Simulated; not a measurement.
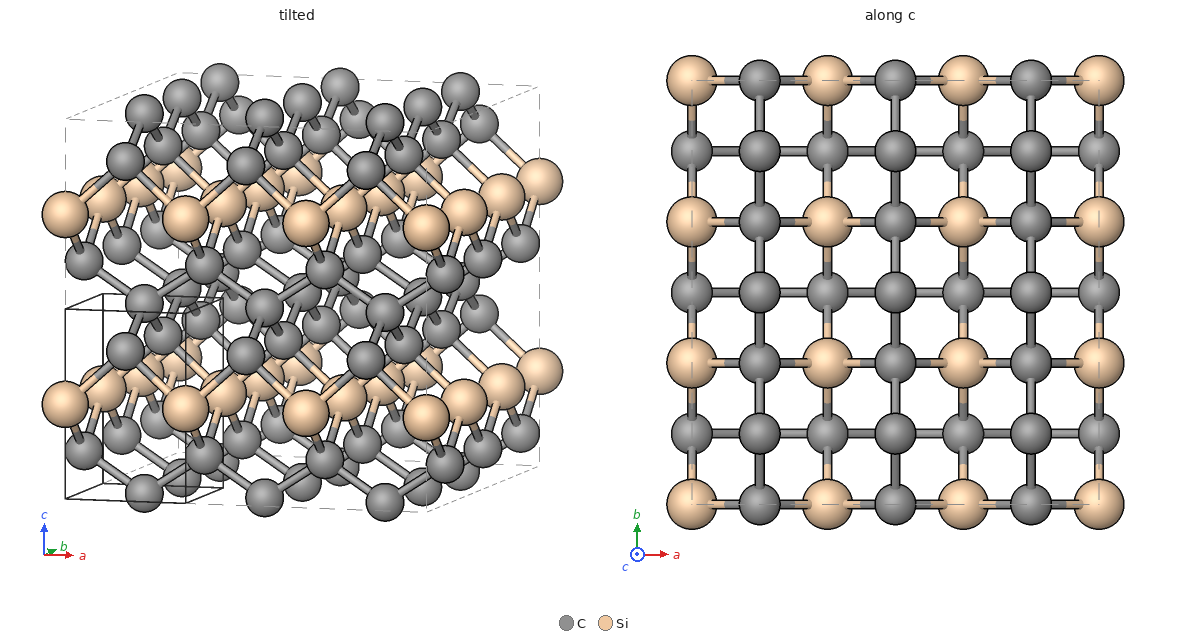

View slightly off an axis and along the c axis, drawn as a ball-and-stick model. A block of 3×3×2 cells is shown, with one conventional unit cell in solid outline.

SiC3, space group Pmm2 (No. 25), a = 2.69 Å, b = 2.80 Å, c = 4.09 Å, α = 90.00°, β = 90.00°, γ = 90.00°.

Theory: DFT, PBE, plane waves, PAW. Numerical settings: wavefunction cutoff 420 eV, 10×10×6 k-mesh, Fermi-Dirac smearing of 0.02 eV, no spin polarisation.

### Is it conducting or gapped at this level?

A semiconductor at this level, with a gap of 0.85 eV, indirect; the smallest direct gap is 1.40 eV.

### Under what pressure is the structure?

The computed pressure is 15.3 GPa (compressed: it would expand). The stress isn't hydrostatic: its largest component is 31.9 GPa in size.

The model was built from a structure type filled with these elements by a generator (whether the compound takes this form wasn't checked). The cell was then strained or its atoms displaced on purpose. A calculation with the program used it as input.

At this level of theory the cell isn't at rest (compressed, at 15 GPa), so its distances can differ from those at equilibrium, the more so the softer the solid.

The PBE single point behind this (4 atoms in its input) needed 2.1 s of wall time on 4 threads (processor not recorded). The program was a development build.
